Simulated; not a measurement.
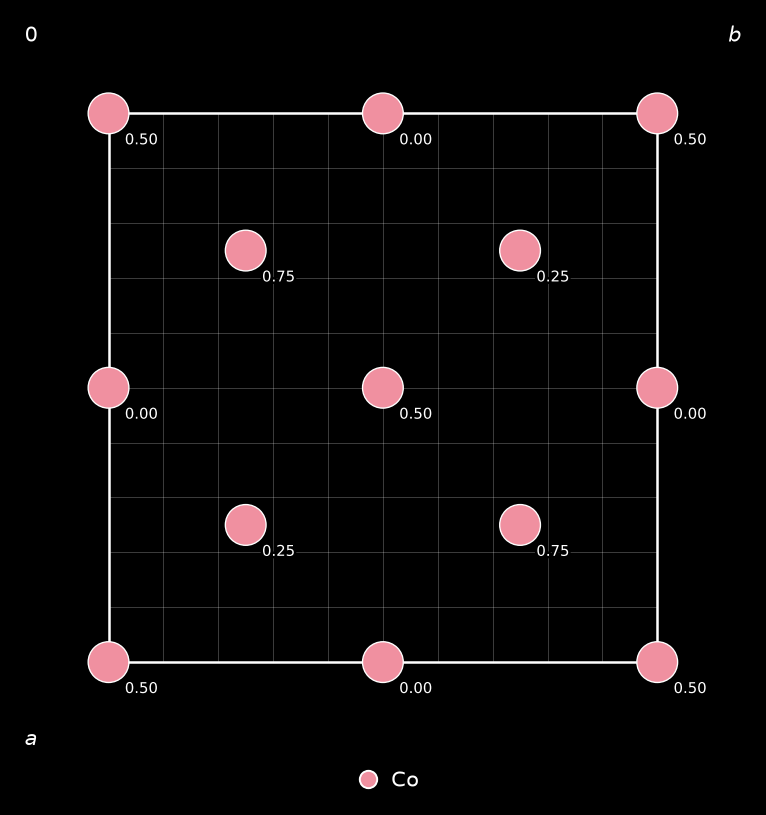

Plan of a unit cell projected along c (a down the page, b across); the numbers are heights as fractions of c, and atoms on the cell's edges are repeated. The grid marks tenths of a and b. Source: the input geometry of an electronic-structure calculation (not necessarily at equilibrium); the starting structure was generated, so it need not be a known form of this composition. Symmetry computed with spglib at a tolerance of 0.002 Å; standard conventional cell.

a = 4.850 Å, b = 4.850 Å, c = 4.850 Å, α = 90.00°, β = 90.00°, γ = 90.00°.

### What does the cell contain?

8 Co: Co, Z = 8.

### Which space group?

Fd-3m, No. 227, origin choice 1, face-centred cubic.

### Give the fractional coordinates of all atoms, to two places.

```json
{"atom": "Co", "x": "0.75", "y": "0.75", "z": "0.75"}
{"atom": "Co", "x": "0.00", "y": "0.50", "z": "0.00"}
{"atom": "Co", "x": "0.75", "y": "0.25", "z": "0.25"}
{"atom": "Co", "x": "0.00", "y": "0.00", "z": "0.50"}
{"atom": "Co", "x": "0.25", "y": "0.75", "z": "0.25"}
{"atom": "Co", "x": "0.50", "y": "0.50", "z": "0.50"}
{"atom": "Co", "x": "0.25", "y": "0.25", "z": "0.75"}
{"atom": "Co", "x": "0.50", "y": "0.00", "z": "0.00"}
```

Run time: the run behind this (2 atoms in its input) took 29 s (wall time) on 2 threads of Arm Neoverse V2. Launch command: `dft run input.yaml --threads 2 --pin off --max-ram 5120MiB --backend cpu --events-out ev --progress --plain --runs-dir out`. The host was shared with other jobs. The program was a development build.
